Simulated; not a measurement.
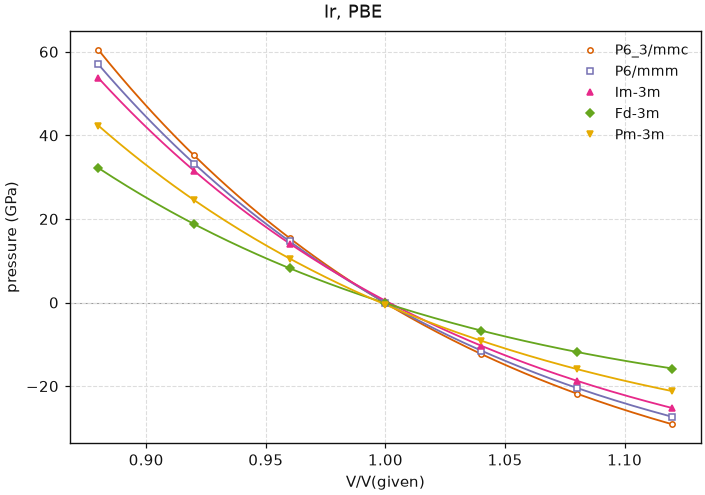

Calculation: plane-wave DFT, scalar-relativistic PAW made under PBE with cores redone for the functional, no dispersion; the given relaxed cell is scaled uniformly, energy at zero smearing counts from the unscaled cell, pressure at the given Fermi-Dirac smearing is positive in compression. Level: PBE, spin-polarised.

```csv
setting,value
wave cutoff,420 eV
smearing width,0.05 eV
```

Pressure against V/V(given), with one curve for each structure, for Ir.

Settings that differ: P6_3/mmc: k mesh 15×15×8; P6/mmm: k mesh 9×9×13; Im-3m: k mesh 16×16×16; Fd-3m: k mesh 11×11×11; Pm-3m: k mesh 14×14×14; V(given) differs: P6_3/mmc 14.57 Å³/atom, P6/mmm 14.96 Å³/atom, Im-3m 15.07 Å³/atom, Fd-3m 21.59 Å³/atom, Pm-3m 17.01 Å³/atom.

The fitted equilibrium volumes, smallest first, are P6_3/mmc 14.56, P6/mmm 14.95, Im-3m 15.10, Pm-3m 16.97, Fd-3m 21.56 Å³/atom. The fitted bulk moduli, smallest first, are Fd-3m 185, Pm-3m 246, Im-3m 300, P6/mmm 323, P6_3/mmc 343 GPa. For P6_3/mmc, the pressure falls from 60.46 GPa at V/V(given) 0.88 to −29.15 GPa at 1.12, and changes sign near 1.00. For P6/mmm, the pressure falls from 56.99 GPa at V/V(given) 0.88 to −27.36 GPa at 1.12, and changes sign near 1.00. For Im-3m, the pressure falls from 53.73 GPa at V/V(given) 0.88 to −25.26 GPa at 1.12, and changes sign near 1.00.

Caveats: search for a lower magnetic state is off.

Input of one of the runs behind the figure:
```
crystal:
  lattice:
    - [-1.5351683957, 1.5351683957, 1.5351683957]
    - [1.5351683957, -1.5351683957, 1.5351683957]
    - [1.5351683957, 1.5351683957, -1.5351683957]
  atoms:
    - { symbol: Ir, position: [0.0, 0.0, 0.0], spin: 0.503 }
hamiltonian:
  xc: pbe
  pseudopotentials:
    kind: paw
    paw:
      Ir: "pseudopotentials/Ir.paw"
basis:
  ecutwfc: 420
  fft_grid_basis: typed
kpoints:
  mp_grid: { grid: [16, 16, 16], shift: [0, 0, 0] }
magnetization:
  spin_polarized: true
scf:
  occupations: { method: fermi_dirac, width: 0.05 }
  lower_state_search: "off"
output:
  stress: true
```

Launched with:
```bash
dft run input.yaml --threads 2 --pin off --max-ram 6144MiB --backend cpu --events-out ev --progress --plain --runs-dir out
```

Timing: 35 timed runs behind this (PBE equation of state) took 1.7 to 17 s of wall time each (median 4.7 s), on 2 threads of various Arm Neoverse and Intel Xeon processors. The hosts were shared, so the times are rough. The program was a development build.
